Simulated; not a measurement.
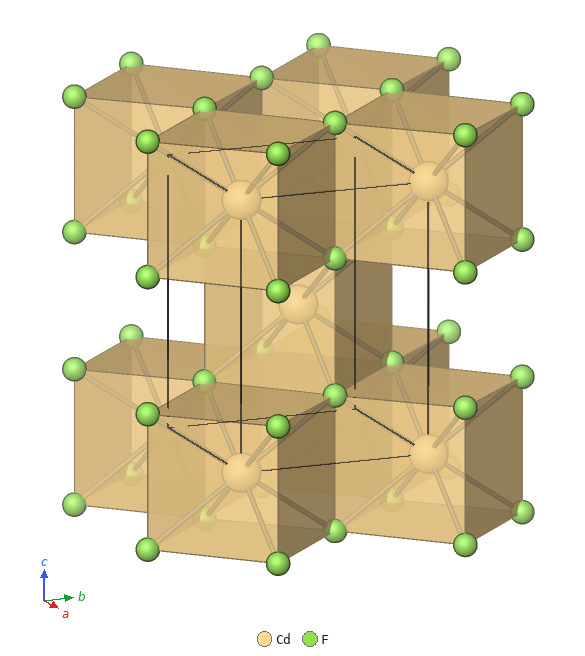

Polyhedral drawing of the structure, looking slightly off an axis. The conventional unit cell is outlined; an atom on or near a face, edge or corner is repeated at each equivalent position. A few atoms beyond the faces are included.

CdF2, space group Immm (No. 71), a = 3.753 Å, b = 3.867 Å, c = 5.388 Å, α = 90.00°, β = 90.00°, γ = 90.00°. Provenance: a structure type filled with these elements by a generator (whether the compound takes this form wasn't checked). The cell was then strained or its atoms displaced on purpose. A calculation with the program used it as input.

This one geometry was computed with an electronic-structure code (DFT, plane waves, PAW) at three levels of theory: HSE06, r2SCAN and PBE. It was relaxed with r2SCAN and then strained.

> Which level gives the highest pressure at this volume, and what does that say about its equilibrium volume?

Highest: PBE (5.5 GPa), which points to the largest equilibrium volume. Lowest, with the smallest volume: r2SCAN (0.1 GPa). Levels within 0.5 GPa of each other can't be told apart.

> How does the band gap change with the level of theory?

PBE: a gap of 3.10 eV, indirect; r2SCAN: a gap of 3.79 eV, indirect; HSE06: a gap of 5.21 eV, indirect.

> Collect the results in a table.

| level | cutoff (eV) | k-mesh of the run's cell | gap (eV) | pressure (GPa) |
| --- | --- | --- | --- | --- |
| HSE06 | 420 | 6×6×6 | 5.21 | 1.8 |
| r2SCAN | 500 | 8×8×8 | 3.79 | 0.1 |
| PBE | 420 | 8×8×8 | 3.10 | 5.5 |

Gaps are taken on the k-mesh, the band path or extra points of each run.

Wall-clock times with 3 atoms in the input: PBE single point, 2.6 s; r2SCAN single point, 6.1 s; HSE06 single point, 64 s. They ran on 2 threads of Arm Neoverse V1. Launch command: `dft run input.yaml --threads 2 --pin off --max-ram 2211MiB --backend cpu --events-out ev --progress --plain --runs-dir out`. This isn't a like-for-like benchmark. The hosts were shared, so the times are rough. The program was a development build.
